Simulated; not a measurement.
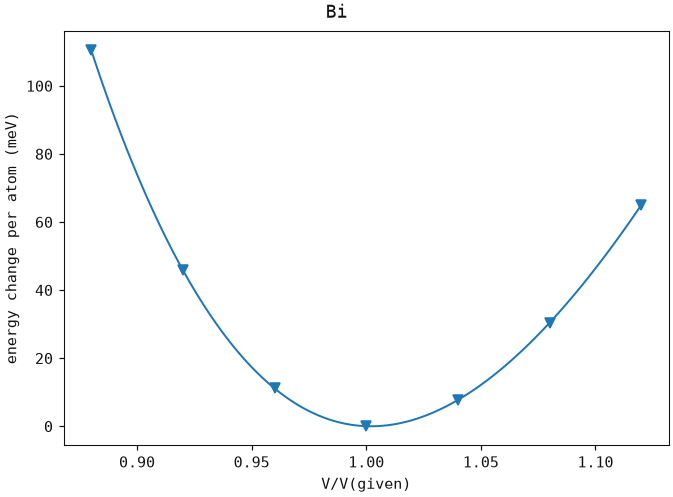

The plot gives the computed energy change per atom against V/V(given) for Bi, space group Pm-3m (No. 221).

The given structure:
```
Bi
1.0
     3.19558    0.00000    0.00000
     0.00000    3.19558    0.00000
     0.00000    0.00000    3.19558
Bi
1
Direct
  0.00000 0.00000 0.00000
```

Method: plane-wave DFT, scalar-relativistic PAW made under PBE with cores redone for the functional, no dispersion; the given relaxed cell is scaled uniformly, energy at zero smearing counts from the unscaled cell, pressure at the given Fermi-Dirac smearing is positive in compression. Level: LDA, no spin polarisation.

- wave cutoff: 420 eV
- smearing width: 0.1 eV
- k mesh: 11×11×11

V(given) is 32.63 Å³/atom.

From this curve and the settings, what does the calculation give for the pressure at the same points?

The pressure falls from 10.09 GPa at V/V(given) 0.88 to −4.81 GPa at 1.12, and changes sign near 1.00.

| V/V(given) | pressure (GPa) |
| --- | --- |
| 0.88 | 10.09 |
| 0.92 | 6.00 |
| 0.96 | 2.76 |
| 1.00 | 0.17 |
| 1.04 | −1.88 |
| 1.08 | −3.52 |
| 1.12 | −4.81 |

Timing: 7 timed runs behind this took 0.59 to 0.89 s of wall time each (median 0.64 s), on 2 threads (processor not recorded). The program was a development build.
